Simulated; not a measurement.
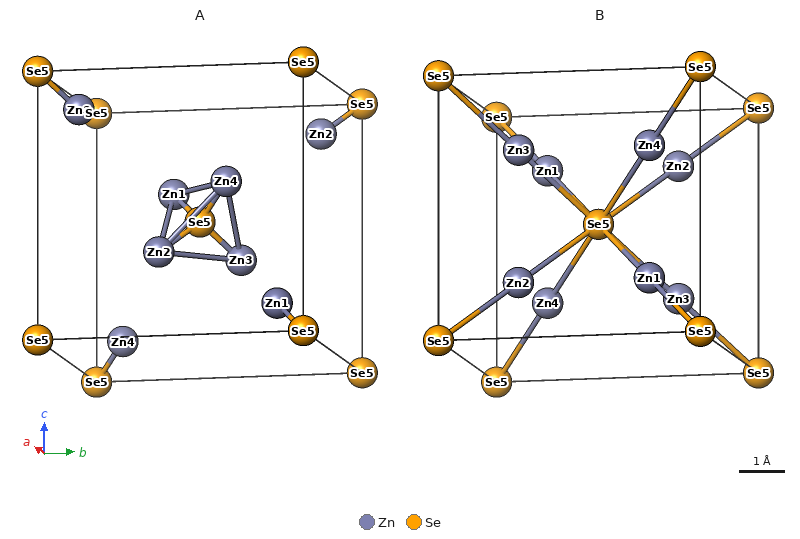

Two geometries of a crystal of Zn4Se (a generated structure, set up in I-43m) (coarse preliminary run), drawn at one scale. One is the start of a relaxation, the other its converged end. A ball-and-stick model of the conventional cell (2 times the calculation's cell), seen from a free direction. Lengths and directions refer to the drawn axes.

Method: DFT PBE, scalar-relativistic, plane waves, PAW. Set-up: plane-wave cutoff 420 eV; k-point mesh 4 × 4 × 4; occupations gaussian; smearing width 0.1 eV; no spin polarisation; cell and atoms relaxed; force threshold 0.04 eV/Å; at most 70 steps.

### Which one is relaxed?

Structure B is the relaxed one. After 10 accepted moves (12 points after the start) the energy has fallen by 20789 meV per atom. Largest force component: 59 eV/Å at the start, 0.0046 eV/Å at the end. The pressure goes from 246.21 to −0.15 GPa. The SCF was repeated twice at an unchanged geometry on a basis and grid sized afresh for the cell, which shifted the energy by 0.7 meV per atom at most. The largest moves relative to the cell, 1.29 Å, are those of Zn1, Zn2, Zn3 and Zn4. Zn4 goes along [1 1 1]. Se stays in place. Cell: a = b = c 6.142 → 6.054 Å (−1.4 %). Volume −4.2 %. Some distances before and after: Zn1–Zn2 2.204 → 4.285 Å, Zn1–Se5 3.970 → 2.619 Å, Zn1–Se5 (another image) 1.349 → 2.624 Å. New near contacts form: Zn1–Se5 (3.97 → 2.62 Å), Zn2–Se5 (3.97 → 2.62 Å), Zn3–Se5 (3.97 → 2.62 Å), Zn4–Se5 (3.97 → 2.62 Å). Near contacts open: Zn1–Zn2 (2.20 → 4.28 Å), Zn1–Zn3 (2.20 → 4.28 Å), Zn1–Zn4 (2.20 → 4.28 Å), Zn2–Zn3 (2.20 → 4.28 Å). The space group (tolerance 0.01 Å) goes from I-43m (No. 217) to Im-3m (No. 229).

The PBE cell relaxation behind this (5 atoms in its input) took 60 s of wall time on one thread of Arm Neoverse V2, with a peak memory of 0.35 GiB. The command was `dft run input.yaml --threads 1 --pin off --max-ram 2560MiB --backend cpu --events-out ev --progress --plain --runs-dir out`. The host was shared, so the time is rough. The program was a development build.
